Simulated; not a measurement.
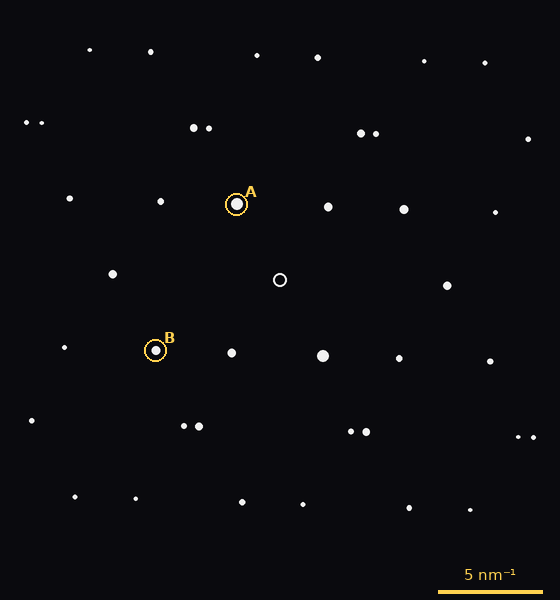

Kinematic zone-axis pattern, calculated for 200 keV electrons with B = 0.8 Å². Two individuals of a reflection twin are superposed (a geometric construction: whether this twin forms is not tested; the second individual is smaller and so fainter). Crystal: Ti, space group Fm-3m (No. 225), a = 4.112 Å, zone axis [211]. Structure: the end point of a relaxation with the program, DFT, PBE, plane waves (420 eV) with PAW, scalar-relativistic; the starting structure was generated, so it need not be a known form of this composition.

In the first individual spot A is -1 1 1 and spot B is 0 -2 2.

Q: Find the twin plane.

A: (11-3). The spot positions of the combined pattern are mirror-symmetric about the row through 1 1 -3 (d = 1.240 Å), which both individuals share, while a single individual has only symmetry 2mm without that mirror line. Friedel's law adds the mirror line at right angles, so a twin on (4-7-1) would give the same picture; the more widely spaced plane was used.

Q: Which other reflections coincide?

A: Within the frame only the reflections of the common row coincide.

Run time: a run of the PBE relaxation behind this took 4 s of wall time on 2 threads of Arm Neoverse V2, with a peak memory of 0.28 GiB. The command was `dft run input.yaml --threads 2 --pin off --max-ram 6144MiB --backend cpu --events-out ev --progress --plain --runs-dir out`. The host was shared, so the time is rough. The program was a development build.
